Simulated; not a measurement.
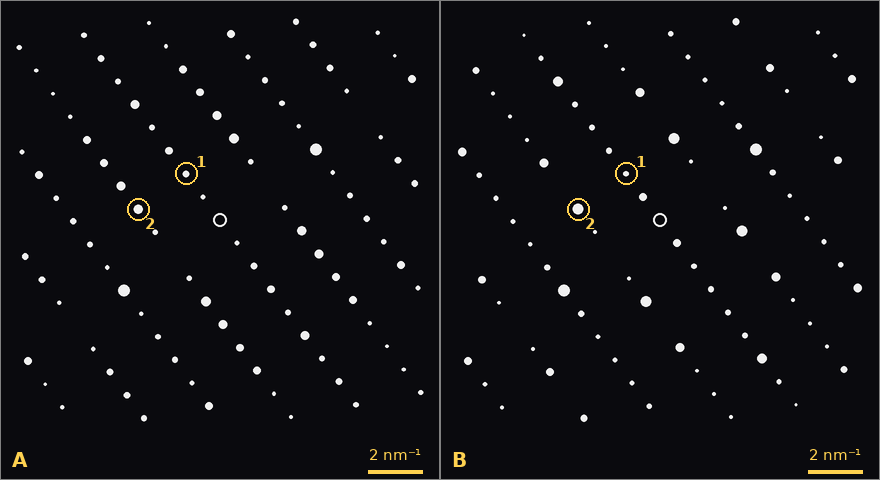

Kinematic electron diffraction patterns (120 kV, B = 0.5 Å², same scale) along [010] of the run's own cell, for the start and the end of one relaxation of PbIBr with the program, DFT, PAW plane waves, pbe. k mesh 6×6×4. The start is a generated model structure, and the relaxation ends in the nearest stationary point of its symmetry, not necessarily the ground state. Spot 1 is 0 0 -2 and spot 2 is -1 0 -2 in both.

Start structure:

```
CELL_PARAMETERS angstrom
4.52227 0.00000 0.00000
0.00000 4.52227 0.00000
0.00000 0.00000 9.39160
ATOMIC_POSITIONS crystal
Pb 0.25000 0.25000 0.16392
Pb 0.75000 0.75000 0.83608
I 0.25000 0.25000 0.66297
I 0.75000 0.75000 0.33703
Br 0.75000 0.25000 0.00000
Br 0.25000 0.75000 0.00000
```

Q: Which pattern belongs to the start structure, and which to the relaxed one?

A: B is the start: its cell gives d(1) = 4.696 Å, d(2) = 3.257 Å and an angle of 46.1°. The spot positions hardly differ, so the intensities decide: those computed from the start structure match B, and A is the relaxed structure.

Q: Name reflections whose intensity changes strongly on relaxation.

A: 1 0 3 comes into sight; 1 0 -5 goes from 0.28 to 19 % of the strongest spot; 0 0 6 goes from 47 to 3.5 % of the strongest spot; 0 0 1 goes from 21 to 2.4 % of the strongest spot.

Q: What did the relaxation do to the structure and the energy?

A: The cell was held fixed; with the mean shift removed, the atoms moved by up to 0.52 Å relative to the cell; the space group stayed P4/nmm (No. 129); the free energy fell by 320 meV an atom.

The run behind this (6 atoms in its input) needed 62 s of wall time on 2 threads of Arm Neoverse V1, with a peak memory of 0.59 GiB. Launch command: `dft run input.yaml --threads 2 --pin off --max-ram 2560MiB --backend cpu --events-out ev --progress --plain --runs-dir out`. The host was shared with other jobs. The program was a development build.
